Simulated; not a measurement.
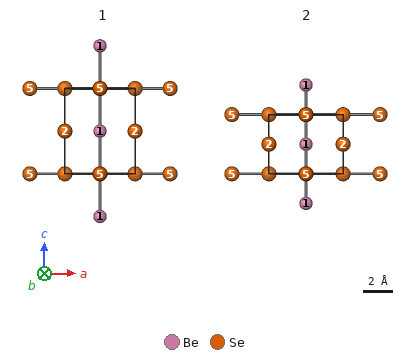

Two geometries of crystalline BeSe₄ (a generated structure, set up in P4/mmm) (coarse preliminary run), drawn at one scale. One is the start of a relaxation, the other its converged end. Style: ball-and-stick. Shown: the cell of the calculation, along the b axis.

Computed with an electronic-structure code, DFT PBE, scalar-relativistic, plane waves, PAW. Settings: plane-wave cutoff 420 eV; k-point mesh 4 × 4 × 4; occupations gaussian; smearing width 0.1 eV; no spin polarisation; cell and atoms relaxed; force threshold 0.04 eV/Å; at most 70 steps.

Which geometry has the lower energy?

Answer. Structure 2 is the relaxed one. Over 7 accepted moves (9 points after the start) the energy falls by 499 meV per atom. All forces vanish by symmetry, so only the cell relaxes. Pressure: −2.00 GPa at the start and −0.15 GPa at the end. The line search rejected the trial step at point 7 of the run, counted from 0. At 1 point the geometry stayed and the basis and grid were re-selected for the new cell (energy shift of 0.1 meV per atom at most each time). The atoms keep their places relative to the cell (all moves are under 0.005 Å). Cell: a = b 4.943 → 5.225 Å (+5.7 %), c 6.014 → 4.173 Å (−30.6 %). Volume −22.5 %. Among the contacts that change: Be–Se 3.007 → 2.086 Å, Se–Se 3.892 → 3.343 Å, Se–Se 2.471 → 2.613 Å. The space group stays P4/mmm (No. 123). The run took 2 min on 1 thread of Arm Neoverse N1, with other jobs on the host, peak memory 0.41 GiB.
